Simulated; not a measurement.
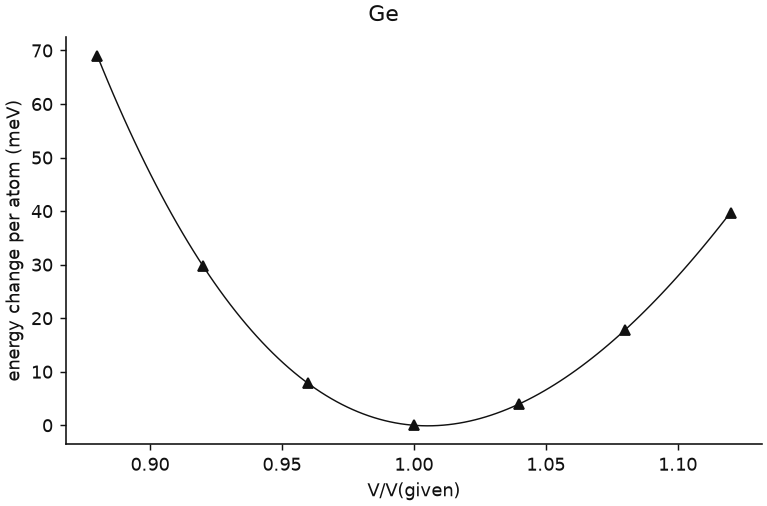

The figure shows the energy change per atom against V/V(given) for Ge, space group Fm-3m (No. 225).

Structure:
```cif
data_structure
_symmetry_space_group_name_H-M 'P 1'
_symmetry_Int_Tables_number 1
_cell_length_a 3.0431
_cell_length_b 3.0431
_cell_length_c 3.0431
_cell_angle_alpha 60.000
_cell_angle_beta 60.000
_cell_angle_gamma 60.000
_cell_volume 19.93
loop_
_atom_site_label
_atom_site_type_symbol
_atom_site_fract_x
_atom_site_fract_y
_atom_site_fract_z
_atom_site_occupancy
Ge1 Ge 0.00000 0.00000 0.00000 1
```

Calculation: plane-wave DFT, scalar-relativistic PAW made under PBE with cores redone for the functional, no dispersion; the given relaxed cell is scaled uniformly, energy at zero smearing counts from the unscaled cell, pressure at the given Fermi-Dirac smearing is positive in compression. Level: revPBE, no spin polarisation.

- wave cutoff: 420 eV
- smearing width: 0.1 eV
- k mesh: 14×14×14

V(given) is 19.93 Å³/atom.

This calculation gives: equilibrium volume 20.03 Å³/atom and bulk modulus 58.0 GPa.

Now the level changes from revPBE to BLYP, each curve being scaled from that level's own relaxed cell. Predict the effect.

The equilibrium volume rises from 20.03 to 21.85 Å³/atom (+9.1 %) and the bulk modulus falls from 58.0 to 47.9 GPa (−17 %).

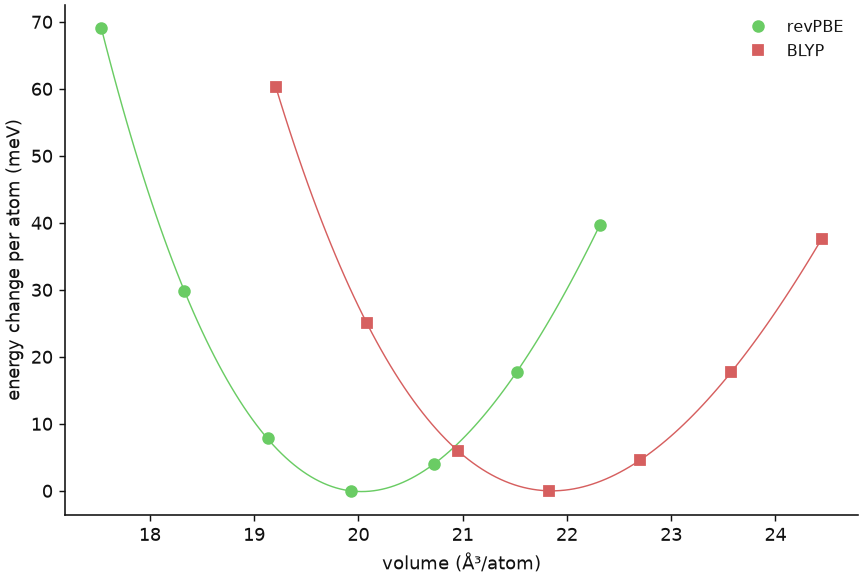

The two results together.

V0 and the bulk modulus come from third-order Birch–Murnaghan fits.

Wall-clock times: BLYP equation of state (7 runs), 0.99 to 1.3 s each on 2 threads of Arm Neoverse V1; revPBE equation of state (7 runs), 0.81 to 1.5 s each on 2 threads of Intel Xeon Platinum 8488C (Sapphire Rapids). Launch command of the longest: `dft run input.yaml --threads 2 --pin off --max-ram 5120MiB --backend cpu --events-out ev --progress --plain --runs-dir out`. This isn't a like-for-like benchmark. The hosts were shared, so the times are rough. The program was a development build.
